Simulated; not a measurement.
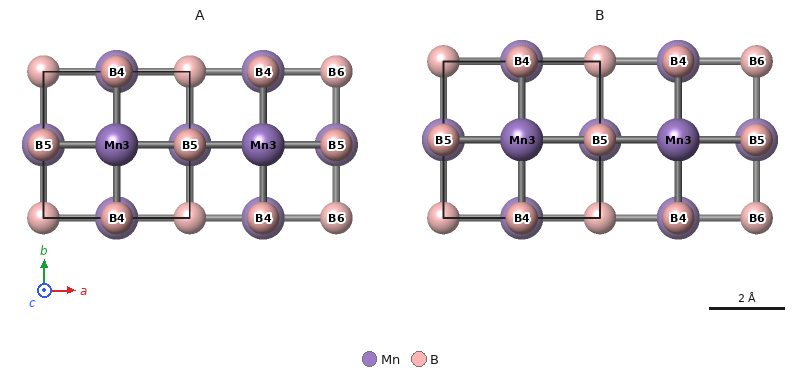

Two geometries of a crystal of MnB (a generated structure, set up in Pm-3m) (coarse preliminary run), drawn at one scale. One is the start of a relaxation, the other its converged end. The picture is a ball-and-stick view of the cell of the calculation, repeated 2 × 1 × 1 with one cell outlined, seen along the c axis.

Computed with an electronic-structure code, DFT PBE, scalar-relativistic, plane waves, PAW. Set-up: plane-wave cutoff 420 eV; k-point mesh 4 × 4 × 4; occupations gaussian; smearing width 0.1 eV; collinear spin; cell and atoms relaxed; force threshold 0.04 eV/Å; at most 70 steps.

Which one is relaxed?

Answer. Structure A is the relaxed one. Over 3 accepted moves (5 points after the start) the energy falls by 0.834 eV per cell of the calculation. All forces vanish by symmetry, so only the cell relaxes. Pressure: −16.32 GPa at the start and −0.14 GPa at the end. The line search rejected the trial step at point 3 of the run, counted from 0. The SCF was repeated once at an unchanged geometry on a basis and grid sized afresh for the cell, which shifted the energy by 6.1 meV per cell of the calculation at most. No atom moves by more than 0.005 Å relative to the cell. The volume changes by −18.1 %, with a = b = c 4.208 → 3.937 Å (−6.5 %). Near-neighbour distances that change, for instance: B–Mn 2.104 → 1.968 Å. The space group stays Pm-3m (No. 221). Cost: 11 s on 1 thread of AMD EPYC 9R45 96-Core Processor (Zen 5), with other jobs on the host, peak memory 0.4 GiB.

Limits of the set-up: the k-point mesh may be coarse for a cell with partly filled bands.
